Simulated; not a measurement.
# Cu$_{2}$Ni$_{3}$: what the fields show

The calculation's input:

```
crystal:
  lattice:
    - [-1.2587291197, 1.2587291197, 8.8898309458]
    - [1.2587291197, -1.2587291197, 8.8898309458]
    - [1.2587291197, 1.2587291197, -8.8898309458]
  atoms:
    - { symbol: Cu, position: [0.8023067299, 0.8023067299, 0.0] }
    - { symbol: Cu, position: [0.1976932701, 0.1976932701, 0.0] }
    - { symbol: Ni, position: [0.0, 0.0, 0.0], spin: 0.62 }
    - { symbol: Ni, position: [0.4038969445, 0.4038969445, 0.0], spin: 0.62 }
    - { symbol: Ni, position: [0.5961030555, 0.5961030555, 0.0], spin: 0.62 }
basis:
  ecutwfc: 420
kpoints:
  mp_grid: { grid: [20, 20, 20] }
hamiltonian:
  xc: pbe
scf:
  occupations: { method: gaussian, width: 0.1 }
output:
  forces: true
  stress: true
  eigenvalues: true
  populations: true
  write_density: true
  write_potential: true
  elf: true
  volumetric_format: npy
magnetization:
  spin_polarized: true
relax:
  adjacent_minimum: "off"
  f_tol: 0.01
  max_steps: 80
  cell: { stress_tol: 0.05 }
```

Command:

```sh
dft run input.yaml --threads 4 --pin off --max-ram 8192MiB --backend cpu --events-out ev --progress --plain --runs-dir out
```

Below, planes, directions and counts refer to the conventional cell (a = 2.52 Å, b = 2.52 Å, c = 17.81 Å, α = 90.00°, β = 90.00°, γ = 90.00°).

The fields are those of the run's last geometry, not of the input's.

Space group I4/mmm; a structure generated by program, which may or may not match a known phase; spin-polarised.

These are results of DFT PBE, scalar-relativistic, plane waves, PAW, not measurements.

The density is the valence pseudo-density of a PAW calculation; it isn't the true density close to the nuclei.

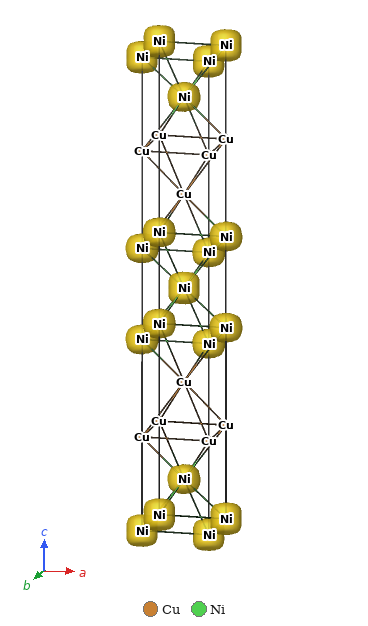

Figure 1. Isosurface of the spin density (up minus down) at +0.15 e/Å³ (yellow), seen at an oblique angle. Sticks mark near contacts.

Question: Describe the spin distribution.

Answer: The largest spin moments sit on Ni: +0.6 μB (×2) and +0.5 μB (×4) in one cell of 10 atoms: parallel main moments (a ferromagnetic arrangement) in this solution. The cell of the calculation (5 atoms) carries 1.5 μB of net spin moment.

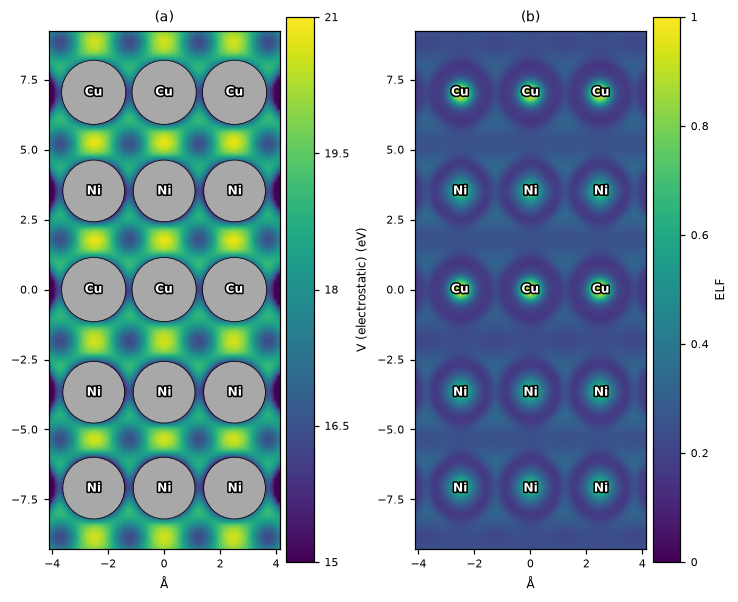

Figure 2. (a) electrostatic potential (local pseudopotential plus Hartree) felt by an electron; (b) ELF on the (010) plane of the conventional cell. Grey discs cover the atomic cores in the potential map.

Question: What does the map show?

Answer:
- The plane passes through Cu and Ni nuclei.
- Cu–Cu (2.52 Å): the ELF is about 0.20 at the midpoint (no localised pair shows between them).
- Ni–Ni (2.52 Å): the ELF is about 0.25 at the midpoint: no shared electron pair shows on this line.
- The features right at Cu and Ni lie inside the PAW spheres, where the map follows smoothed inner orbitals and isn't to be read closely.
- Outside the cores the potential energy rises away from the atoms and is highest about 1.7 Å from the nearest atoms; its zero is arbitrary.

Question: Does the calculation make it a metal, or give it a gap?

Answer: It is gapless in this calculation (a metal or semimetal).

Time and hardware: the PBE cell relaxation behind this (5 atoms in its input) took 8.7 min of wall time on 4 threads of Arm Neoverse V1, with a peak memory of 2.9 GiB. The host was shared, and the program was a development build.
